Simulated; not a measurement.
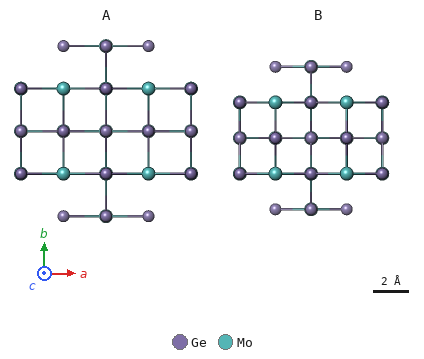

Two geometries of a crystal of Ge2Mo (built on the anatase_141 type) (coarse preliminary run), drawn at one scale. One is the start of a relaxation, the other its converged end. The picture is a ball-and-stick view of the atoms within 5.8 Å of the atom that moves most (axes of the conventional cell (2 times the calculation's cell)), seen along the c axis. Lengths and directions refer to the drawn axes.

Method: DFT PBE, scalar-relativistic, plane waves, PAW. Settings: plane-wave cutoff 420 eV; k-point mesh 6 × 6 × 6; occupations gaussian; smearing width 0.1 eV; no spin polarisation; cell and atoms relaxed; force threshold 0.04 eV/Å; at most 70 steps.

Question: Which of the two is the end point?

Answer: Structure A is the relaxed one. Case: anatase type (I4_1/amd, No. 141). After 10 accepted moves (12 points after the start) the energy has fallen by 2213 meV per atom. Largest force component: 3.9 eV/Å at the start, 0.0033 eV/Å at the end. The pressure goes from 98.81 to −0.03 GPa. At 2 points the geometry stayed and the basis and grid were re-selected for the new cell (energy shift of 28.8 meV per atom at most each time). The largest moves relative to the cell, 0.73 Å, are those of Ge atoms. Mo stays in place. The volume changes by +23.6 %, with a = b 4.188 → 5.000 Å (+19.4 %), c 10.528 → 9.133 Å (−13.2 %). Among the contacts that change: Ge–Ge 2.709 → 3.873 Å, Ge–Mo 2.175 → 2.621 Å, Ge–Mo 2.143 → 2.523 Å. Among the angles between lasting bonds that change: Ge–Mo–Ge 102.3° → 82.3°, Ge–Mo–Ge 77.7° → 97.7°, Mo–Ge–Mo 102.3° → 82.3°. The space group stays I4_1/amd (No. 141).

Run time: the PBE cell relaxation behind this (6 atoms in its input) took 2.2 min of wall time on one thread of Arm Neoverse V1, with a peak memory of 0.46 GiB. Launch command: `dft run input.yaml --threads 1 --pin off --max-ram 2560MiB --backend cpu --events-out ev --progress --plain --runs-dir out`. The host was shared with other jobs. The program was a development build.
